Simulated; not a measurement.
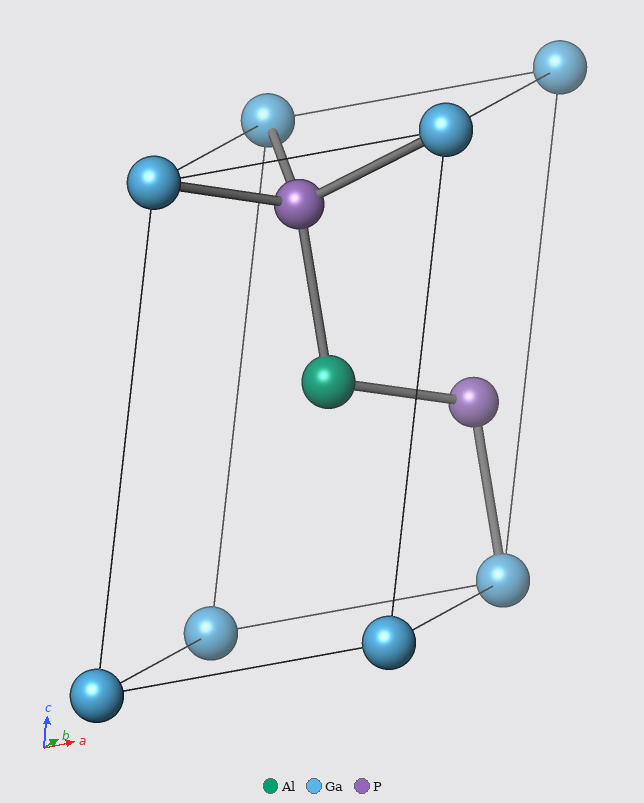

Ball-and-stick representation of a periodic structure, projected slightly off an axis. The parallelepiped is the cell (the run's own, in a reduced setting).

```
CELL_PARAMETERS angstrom
-1.94713 3.37253 0.00000
-3.89427 0.00000 0.00000
-1.94713 1.12418 6.35938
ATOMIC_POSITIONS crystal
Al 0.50016 0.50016 0.49953
Ga 0.99990 0.99990 0.00029
P 0.37527 0.37527 0.87418
P 0.87467 0.87467 0.37600
```

Method used: DFT r2SCAN, scalar-relativistic, plane waves, PAW. It ran with wavefunction cutoff 500 eV, k-points about 0.16 Å⁻¹ apart, Gaussian smearing of 0.02 eV, no spin polarisation.

Question: List the Bader charges.

Answer: Al +2.18 e; Ga +0.91 e; P -1.86 to -1.23 e.

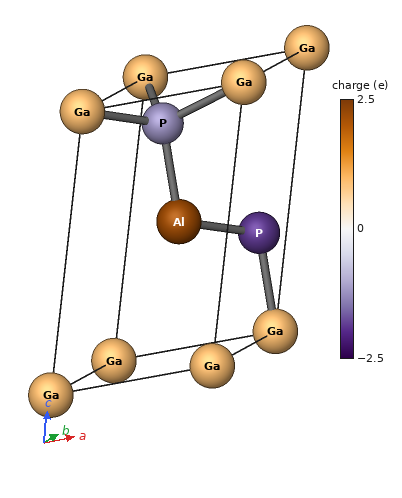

The atoms coloured by those charges.

The structure comes from a structure type filled with these elements by a generator (whether the compound takes this form wasn't checked). Earlier steps of the study, as a rule a relaxation of our own, may have changed the cell and positions, so they can lie some per cent off the listed ones. An electronic-structure calculation with the program was run on it.

The r2SCAN single point behind this (4 atoms in its input) took 2.5 min (wall time) on one thread of Intel Xeon 6975P-C (Granite Rapids), with a peak memory of 1.2 GiB. The command was `dft run input.yaml --threads 1 --pin off --max-ram 3072MiB --backend cpu --events-out ev --progress --plain --runs-dir out`. The host was shared, so the time is rough. The program was a development build.
